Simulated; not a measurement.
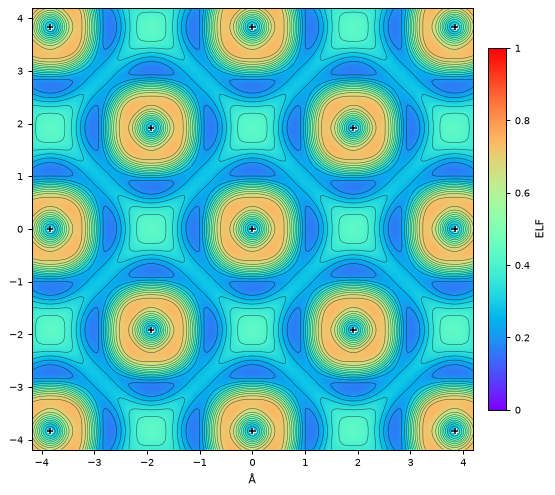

The ELF on a plane through atoms (crosses mark nuclei in the plane).

Level of theory: DFT, PBE, plane waves (420 eV) with PAW, scalar-relativistic.

Candidates:
A. Mo, a = 3.84 Å, b = 3.84 Å, c = 3.84 Å, α = 90.00°, β = 90.00°, γ = 90.00°. Space group Fm-3m; set up as Mo, fcc; a generated structure, not necessarily the stable one; changed on purpose from its base cell (volume × 0.88); computed pressure about 40 GPa in this cell; computed without spin polarisation.
B. Pt, a = 5.86 Å, b = 5.86 Å, c = 5.86 Å, α = 90.00°, β = 90.00°, γ = 90.00°. Space group Fd-3m; set up as Pt, diamond; a generated structure, not necessarily the stable one; changed on purpose from its base cell (volume × 1.04); computed pressure about −4 GPa in this cell.
C. Ti, a = 4.58 Å, b = 4.58 Å, c = 2.83 Å, α = 90.00°, β = 90.00°, γ = 120.00°. Space group P6/mmm; set up as Ti, omega (AlB2-type); a generated structure, not necessarily the stable one; a base cell at its own volume; computed without spin polarisation.

### Which system is this?

Candidate A: Mo on the (010) plane of the conventional cell, which holds Mo. Mo–Mo (2.71 Å): the ELF is about 0.30 at the midpoint: no shared electron pair shows on this line.

Cost: 3 timed runs behind this (PBE equation of state) needed 2.3 to 8.5 s of wall time each, on one thread of Intel Xeon Platinum 8259CL (Skylake/Cascade Lake). Launch command: `dft run input.yaml --threads 1 --pin off --max-ram 3584MiB --backend cpu --events-out ev --progress --plain --runs-dir out`. The hosts were shared, so the times are rough. The program was a development build.
